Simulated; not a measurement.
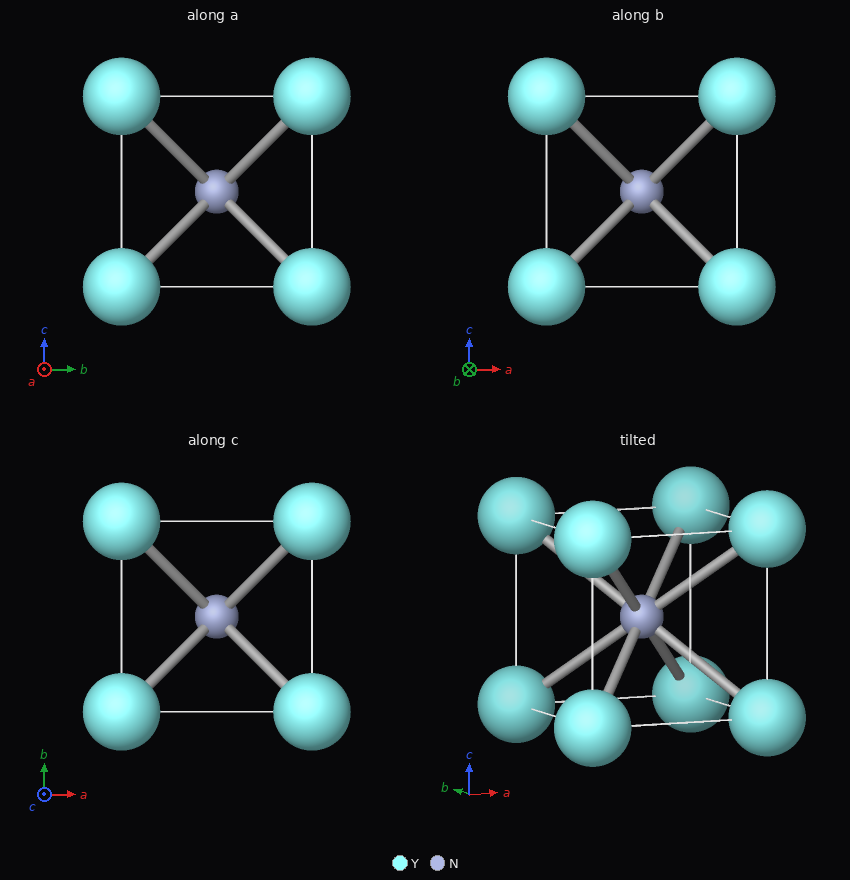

A ball-and-stick picture of a crystal structure, seen along the a axis, along the b axis, along the c axis and slightly off an axis. The wireframe shows the conventional unit cell.

Lattice parameters: a = 2.981 Å, b = 2.981 Å, c = 2.981 Å, α = 90.00°, β = 90.00°, γ = 90.00°. Put a along x and b in the xy plane.

Q: Set out the cell and atoms as a POSCAR file.

A:
```
Y N
1.0
     2.981    0.000    0.000
     0.000    2.981    0.000
     0.000    0.000    2.981
Y N
1 1
Direct
  0.0000 0.0000 0.0000
  0.5000 0.5000 0.5000
```

The structure comes from a structure type filled with these elements by a generator (whether the compound takes this form wasn't checked). Earlier steps of the study may have refined or changed the cell and positions. An electronic-structure calculation with the program was run on it.

Cost: the r2SCAN single point behind this (2 atoms in its input) took 1.5 s (wall time) on 2 threads (processor not recorded). The program was a development build.
